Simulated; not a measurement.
Geometry relaxation, with input and output: Si$_{33}$C$_{32}$ (charge −2) (part 2 of 2)

The same run, continued: Si$_{33}$C$_{32}$ (defect cell, 65 atoms in the cell, total charge −2); DFT, PBEsol, PAW, plane waves; cutoff 420 eV, 1×1×1 k-mesh, Fermi–Dirac smearing of 0.01 eV.

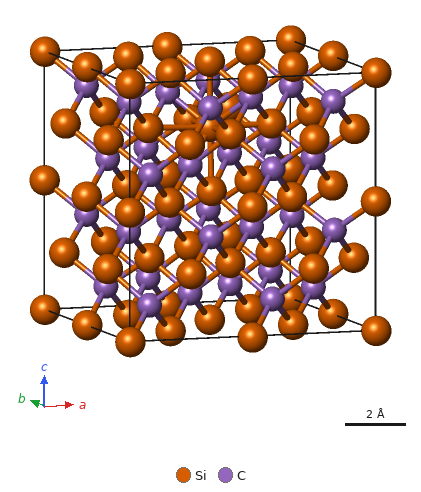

*The structure as given in the input (ball-and-stick view of the cell of the calculation, seen slightly off an axis).*

## Output, continued
```
  atom  65  C      0.00065741     0.00292504     0.00023719
  max |Σ_I F_I| component: 4.45e-5 eV/Å
--- Charged-cell corrections in eV (Makov–Payne, q = -2.000 e, ε = 9.700) ---
  F (periodic)     = -28388.546622  (uncorrected; the corrections below are reported, never added to it)
  E_corr1          = +0.966745  (monopole, q²α_M/2εL)
  F Makov-Payne    = -28387.579877  (F + E_corr1; no measured alignment; for a localised charge, not one spread in a band: unchecked)
--- Band table (eV) ---
  k-point 0: bands = ["-6.4776", "-5.2463", "-4.8284", "-4.8282", "-4.2594", "-4.0233", "-4.0231", "-3.7586", "-3.3712", "-3.3708", "-3.3411", "-2.8886", "-2.8883", "-2.8102", "-2.5502", "-2.5502", "-2.5474", "-2.1799", "-2.1770", "-2.1769", "-1.9374", "-1.6737", "-1.6735", "-1.5215", "-1.4742", "-1.4740", "-1.0076", "-0.9994", "-0.9993", "-0.9875", "-0.9828", "-0.9828", "0.9103", "1.3294", "1.3297", "1.6199", "1.9659", "1.9660", "2.0765", "2.1272",
      "2.1273", "2.2495", "2.2497", "2.2757", "2.4587", "2.4946", "2.5590", "2.5591", "2.8199", "2.8200", "2.9054", "3.0125", "3.0126", "3.0494", "3.9837", "4.1065", "4.1069", "4.2264", "4.3624", "4.3625", "4.4295", "4.4297", "4.4590", "4.4789", "4.4791", "4.5277", "4.7836", "4.7838", "4.8271", "5.0314", "5.4050", "5.4051", "5.5889", "5.6616", "5.6619", "5.8872", "5.8873", "5.9384", "6.0190", "6.0193",
      "6.0566", "6.1307", "6.1307", "6.1524", "6.1525", "6.1555", "6.2421", "6.5102", "6.5104", "6.6396", "6.6474", "6.6569", "6.6571", "6.9896", "7.0565", "7.0566", "7.1791", "7.1794", "7.1872", "7.2474", "7.4097", "7.4098", "7.5801", "7.5802", "7.5851", "7.6287", "7.6289", "7.6760", "7.7141", "7.7142", "7.7319", "7.9991", "7.9994", "8.0072", "8.1020", "8.1958", "8.1961", "8.3070", "8.5487", "8.5662",
      "8.5665", "8.6181", "8.6182", "8.9241", "8.9242", "8.9912", "9.3110", "9.3113", "11.4428", "11.5395", "11.5397", "12.8260", "12.8265", "12.8784", "13.1470", "13.4378", "13.4382", "13.4516", "13.6562", "13.6565", "13.7346", "13.7627", "13.7629", "14.0341", "14.4671", "14.4674", "14.5303", "14.5995", "14.6661", "14.6663", "14.7209", "14.7733", "14.7735", "14.8762", "14.8923", "14.8926", "15.0753", "15.0756", "15.1943", "15.3633",
      "15.5192", "15.5196", "15.7886", "15.7891", "15.8040", "15.9412", "16.2966", "16.4644", "16.4647", "16.5155", "16.5157", "16.5470", "16.8518", "16.8520", "16.8610", "16.9131", "16.9133", "16.9967", "17.0421", "17.0422", "17.1206", "17.1328", "17.1329", "17.2162", "17.2162", "17.3088", "17.3090", "17.3131", "17.3669", "17.4702", "17.4703", "17.5535", "17.5566", "17.5567", "17.6559", "17.7150"]
--- Relaxed structure (7 steps of the walk, 6 accepted, 0 SCFs on fresh bases) ---
  F+E_penalty+E_count = -28388.54662236 eV   max|allowed force component| = 2.096e-2 eV/Å
  atoms:
    - { symbol: Si, position: [-0.00017303703623424823, 0.999845725871521, 1.0002660587637136] }
    - { symbol: Si, position: [-0.00014335413880732696, -0.00012193635996441771, 0.4988326171885889] }
    - { symbol: Si, position: [-0.0003601806511866324, 0.49984421037737276, 0.0020617433770850936] }
    - { symbol: Si, position: [0.9999702519461092, 0.500351727037109, 0.4968522895254865] }
    - { symbol: Si, position: [0.4998318019804205, -0.00034691225942537707, 1.0020596943590445] }
    - { symbol: Si, position: [0.5003298737958795, -2.5625345476213558e-5, 0.49684790993956507] }
    - { symbol: Si, position: [0.4989404747158058, 0.4990084852051448, 0.021487330744429343] }
    - { symbol: Si, position: [0.5011489885734617, 0.5011754275448522, 0.47755409873170107] }
    - { symbol: Si, position: [0.24917895429870163, 0.24919706343860135, 1.0005280216886046] }
    - { symbol: Si, position: [0.2490567061581557, 0.24906797066491096, 0.49850721063973] }
    - { symbol: Si, position: [0.24743500736770407, 0.751202069558362, 1.000625290691236] }
    - { symbol: Si, position: [0.24917317634100783, 0.751081567115114, 0.4986486630561338] }
    - { symbol: Si, position: [0.7511624168576828, 0.24746816384167647, 0.0006126139977181498] }
    - { symbol: Si, position: [0.751057841243989, 0.2491980514293753, 0.4986519633137401] }
    - { symbol: Si, position: [0.7505416210988777, 0.7505516394112361, 1.0000080983836417] }
    - { symbol: Si, position: [0.7511848527033079, 0.7511994219305473, 0.49687724437080577] }
    - { symbol: Si, position: [0.24935988515874005, -0.00012866776064019594, 0.24932021531606854] }
    - { symbol: Si, position: [0.24738034754675883, 0.999979337388355, 0.7497981750447152] }
    - { symbol: Si, position: [0.24738214653466392, 0.5003523458182532, 0.2494277495920881] }
    - { symbol: Si, position: [0.2281212140545167, 0.5011869457404434, 0.7506490096399148] }
    - { symbol: Si, position: [0.7508096431840511, -0.0001469277538049866, 0.24928951431494106] }
    - { symbol: Si, position: [0.7525957418639554, -0.0003559107817538343, 0.7492966344297917] }
    - { symbol: Si, position: [0.7525941851891215, 0.4998427575781035, 0.24909904047812345] }
    - { symbol: Si, position: [0.772055488236405, 0.49902945456215775, 0.7483991648193867] }
    - { symbol: Si, position: [0.9998533352102861, 0.24938883133568232, 0.24932281640523277] }
    - { symbol: Si, position: [-3.0198689448475288e-5, 0.2473979559449486, 0.7497996281776671] }
    - { symbol: Si, position: [0.9998329024455659, 0.7508170620078899, 0.24929014432090824] }
    - { symbol: Si, position: [-0.0003613466424206037, 0.7526101969806793, 0.7492965698683313] }
    - { symbol: Si, position: [0.5003320230951498, 0.24740055465446423, 0.24942140541984842] }
    - { symbol: Si, position: [0.5011113657014211, 0.2281101105087575, 0.7505952677584614] }
    - { symbol: Si, position: [0.4998310815275489, 0.7526126821048246, 0.2491103738041853] }
    - { symbol: Si, position: [0.4989528480757367, 0.7720345790640005, 0.7484395091134738] }
    - { symbol: Si, position: [0.5012196904457826, 0.5011128012228254, 0.7505819539464241] }
    - { symbol: C, position: [0.1252644714998441, 0.12528749262164407, 0.125354352897957] }
    - { symbol: C, position: [0.126442141373666, 0.12645839221761956, 0.6255059174624565] }
    - { symbol: C, position: [0.12526887480354681, 0.625508142286186, 0.12482381331589575] }
    - { symbol: C, position: [0.12218945406933988, 0.6287618559647188, 0.6223938711062862] }
    - { symbol: C, position: [0.6254943492202479, 0.1252823278680271, 0.12482292110028156] }
    - { symbol: C, position: [0.6287497042049165, 0.12219570910190719, 0.6223949828315287] }
    - { symbol: C, position: [0.6277912264743797, 0.6278099335577086, 0.1277885228042166] }
    - { symbol: C, position: [0.6236745564996047, 0.6237157529235857, 0.6271287345063202] }
    - { symbol: C, position: [0.37223757877829805, 0.37225834548713016, 0.12892564050205407] }
    - { symbol: C, position: [0.3794141211229934, 0.37945658320968906, 0.6289208918603789] }
    - { symbol: C, position: [0.37537556228210417, 0.8746988477381951, 0.12414982477117563] }
    - { symbol: C, position: [0.372234799592207, 0.8794706154156794, 0.6217072865182027] }
    - { symbol: C, position: [0.8746885871149576, 0.3753928252125216, 0.1241489433417926] }
    - { symbol: C, position: [0.879469538790008, 0.3722528042223443, 0.621709021211374] }
    - { symbol: C, position: [0.8754577492915937, 0.8754668959141909, 0.12491871006054131] }
    - { symbol: C, position: [0.8746876074959805, 0.8747036531338298, 0.6248431857189247] }
    - { symbol: C, position: [0.37604275215078103, 0.1264521905554941, 0.37589714611878094] }
    - { symbol: C, position: [0.37291476968747805, 0.12219461167434735, 0.8782264474877594] }
    - { symbol: C, position: [0.37290914337198827, 0.6287746791500437, 0.3716554124422644] }
    - { symbol: C, position: [0.37766945748840164, 0.6236540843684085, 0.8731242917964714] }
    - { symbol: C, position: [0.8758919026662514, 0.12529049539733375, 0.3747384145718098] }
    - { symbol: C, position: [0.8753638781847107, 0.1252777174479443, 0.8749510920835768] }
    - { symbol: C, position: [0.8753702950767783, 0.6254974764855448, 0.3747259623640284] }
    - { symbol: C, position: [0.8783288155447835, 0.6278126601899785, 0.8772708885512444] }
    - { symbol: C, position: [0.126437982119256, 0.37606338621536656, 0.37590174453903274] }
    - { symbol: C, position: [0.12218258405242409, 0.37293609201371064, 0.8782163552138686] }
    - { symbol: C, position: [0.12526576179760288, 0.8759010838530641, 0.3747375802645271] }
    - { symbol: C, position: [0.12525489588794572, 0.8753826587334576, 0.8749492682514418] }
    - { symbol: C, position: [0.6287484772301449, 0.3729371771611908, 0.3716501546035207] }
    - { symbol: C, position: [0.6236642791255796, 0.3776832931946643, 0.8731641846752358] }
    - { symbol: C, position: [0.6254887575513788, 0.8753890672445562, 0.3747235168036863] }
    - { symbol: C, position: [0.627790177258099, 0.8783279913637738, 0.8772618990025793] }
--- Löwdin populations: 65 sites ---
  site symbol       q [e]
     0     Si      2.9996
     1     Si      2.9959
     2     Si      2.9921
     3     Si      2.9928
     4     Si      2.9921
     5     Si      2.9929
     6     Si      2.9946
     7     Si      3.0046
     8     Si      2.9858
     9     Si      2.9877
    10     Si      2.9993
    11     Si      2.9858
    12     Si      2.9992
    13     Si      2.9858
    14     Si      2.9901
    15     Si      2.9993
    16     Si      2.9959
    17     Si      2.9928
    18     Si      2.9928
    19     Si      3.0045
    20     Si      2.9997
    21     Si      2.9921
    22     Si      2.9921
    23     Si      2.9947
    24     Si      2.9959
    25     Si      2.9928
    26     Si      2.9997
    27     Si      2.9921
    28     Si      2.9928
    29     Si      3.0046
    30     Si      2.9921
    31     Si      2.9947
    32     Si      2.9183
    33      C      4.9888
    34      C      4.9871
    35      C      4.9927
    36      C      4.9988
    37      C      4.9927
    38      C      4.9988
    39      C      5.0019
    40      C      4.9707
    41      C      4.9968
    42      C      4.9646
    43      C      4.9859
    44      C      4.9968
    45      C      4.9859
    46      C      4.9967
    47      C      4.9880
    48      C      4.9859
    49      C      4.9870
    50      C      4.9988
    51      C      4.9988
    52      C      4.9709
    53      C      4.9888
    54      C      4.9927
    55      C      4.9927
    56      C      5.0019
    57      C      4.9871
    58      C      4.9989
    59      C      4.9888
    60      C      4.9927
    61      C      4.9988
    62      C      4.9707
    63      C      4.9927
    64      C      5.0019
  spilling = 0.013586 (of n_electrons = 262.000000)
```

The run was set up as follows.

## Input
```yaml
crystal:
  lattice:
    - [8.713706, 0.000000, 0.000000]
    - [0.000000, 8.713706, 0.000000]
    - [0.000000, 0.000000, 8.713706]
  atoms:
    - { symbol: Si, position: [0.002765, 0.998546, 0.998008] }
    - { symbol: Si, position: [0.002620, 0.002926, 0.499342] }
    - { symbol: Si, position: [0.002062, 0.502046, 0.000653] }
    - { symbol: Si, position: [0.998458, 0.498456, 0.499131] }
    - { symbol: Si, position: [0.501535, 0.003612, 0.993547] }
    - { symbol: Si, position: [0.500288, 0.001407, 0.498630] }
    - { symbol: Si, position: [0.499633, 0.500381, 0.000154] }
    - { symbol: Si, position: [0.505243, 0.495053, 0.499489] }
    - { symbol: Si, position: [0.252064, 0.245632, 0.998899] }
    - { symbol: Si, position: [0.248687, 0.248990, 0.496596] }
    - { symbol: Si, position: [0.254985, 0.749933, 0.998238] }
    - { symbol: Si, position: [0.251733, 0.754200, 0.500352] }
    - { symbol: Si, position: [0.751981, 0.250371, 0.001130] }
    - { symbol: Si, position: [0.747300, 0.250140, 0.496273] }
    - { symbol: Si, position: [0.749857, 0.747961, 0.999623] }
    - { symbol: Si, position: [0.748437, 0.750506, 0.497527] }
    - { symbol: Si, position: [0.251164, 0.000171, 0.250324] }
    - { symbol: Si, position: [0.245295, 0.998776, 0.752570] }
    - { symbol: Si, position: [0.253514, 0.498398, 0.250607] }
    - { symbol: Si, position: [0.250291, 0.502072, 0.753857] }
    - { symbol: Si, position: [0.749852, 0.002816, 0.249894] }
    - { symbol: Si, position: [0.752402, 0.001840, 0.750438] }
    - { symbol: Si, position: [0.747647, 0.500891, 0.250477] }
    - { symbol: Si, position: [0.750264, 0.500346, 0.749721] }
    - { symbol: Si, position: [0.998587, 0.250435, 0.250099] }
    - { symbol: Si, position: [0.001775, 0.250797, 0.749017] }
    - { symbol: Si, position: [0.996198, 0.754243, 0.250007] }
    - { symbol: Si, position: [0.000063, 0.750048, 0.751037] }
    - { symbol: Si, position: [0.497069, 0.251028, 0.251983] }
    - { symbol: Si, position: [0.498291, 0.248761, 0.751097] }
    - { symbol: Si, position: [0.503192, 0.750666, 0.254235] }
    - { symbol: Si, position: [0.500109, 0.749919, 0.746266] }
    - { symbol: Si, position: [0.501237, 0.503533, 0.747761] }
    - { symbol: C, position: [0.123979, 0.124785, 0.119823] }
    - { symbol: C, position: [0.128784, 0.125562, 0.625241] }
    - { symbol: C, position: [0.120928, 0.626332, 0.130843] }
    - { symbol: C, position: [0.126552, 0.621746, 0.625871] }
    - { symbol: C, position: [0.623964, 0.124586, 0.122348] }
    - { symbol: C, position: [0.627785, 0.126993, 0.626711] }
    - { symbol: C, position: [0.624593, 0.621671, 0.119221] }
    - { symbol: C, position: [0.622759, 0.624855, 0.624881] }
    - { symbol: C, position: [0.375842, 0.374873, 0.124751] }
    - { symbol: C, position: [0.375391, 0.371516, 0.621079] }
    - { symbol: C, position: [0.378354, 0.874385, 0.122061] }
    - { symbol: C, position: [0.370538, 0.875977, 0.626806] }
    - { symbol: C, position: [0.877278, 0.375021, 0.125379] }
    - { symbol: C, position: [0.876086, 0.375087, 0.627621] }
    - { symbol: C, position: [0.875727, 0.874072, 0.126369] }
    - { symbol: C, position: [0.872099, 0.878918, 0.625376] }
    - { symbol: C, position: [0.374560, 0.124140, 0.374150] }
    - { symbol: C, position: [0.372628, 0.126919, 0.873405] }
    - { symbol: C, position: [0.376940, 0.625308, 0.379339] }
    - { symbol: C, position: [0.371578, 0.624625, 0.872013] }
    - { symbol: C, position: [0.877302, 0.129064, 0.377770] }
    - { symbol: C, position: [0.871548, 0.125750, 0.877500] }
    - { symbol: C, position: [0.876317, 0.621255, 0.372422] }
    - { symbol: C, position: [0.874562, 0.628234, 0.874626] }
    - { symbol: C, position: [0.125674, 0.373388, 0.374127] }
    - { symbol: C, position: [0.127870, 0.375010, 0.875488] }
    - { symbol: C, position: [0.128865, 0.874352, 0.377641] }
    - { symbol: C, position: [0.126363, 0.870946, 0.877580] }
    - { symbol: C, position: [0.627515, 0.379329, 0.370140] }
    - { symbol: C, position: [0.622895, 0.375574, 0.873143] }
    - { symbol: C, position: [0.624007, 0.875717, 0.377618] }
    - { symbol: C, position: [0.623259, 0.877346, 0.873964] }
  symmetry: { detect: false }
kpoints:
  mp_grid: { grid: [1, 1, 1], shift: [0.25, 0.25, 0.25] }
hamiltonian:
  xc: pbesol
total_charge: -2
scf:
  occupations: { method: fermi_dirac, width: 0.01 }
relax:
  f_tol: 0.03
  max_steps: 80
  escape_saddle: false
  adjacent_minimum: "off"
output:
  forces: true
  eigenvalues: true
  populations: true
  charged_corrections: { epsilon: 9.7 }
  write_density: true
  write_potential: true
  elf: true
  volumetric_format: npy
```

Launch command:
```bash
dft run in.yaml --threads 8 --pin off --max-ram 15200MiB --runs-dir r --events-out ev --progress --plain
```

## Results in brief

```json
{"quantity": "outcome", "value": "converged"}
{"quantity": "electrons treated", "value": "262"}
{"quantity": "free energy", "value": "−28388.5466 eV"}
{"quantity": "Fermi energy", "value": "12.183 eV"}
{"quantity": "largest force (length of the vector) at the end", "value": "0.025 eV/Å"}
{"quantity": "hardware", "value": "8 threads of AMD EPYC, 16 GiB of memory available, shared host"}
{"quantity": "wall time", "value": "12 s (CPU time 79 s)"}
{"quantity": "peak memory", "value": "1.2 GiB"}
```

The k-point mesh may be coarse for a cell of this size, so the results may not be converged.
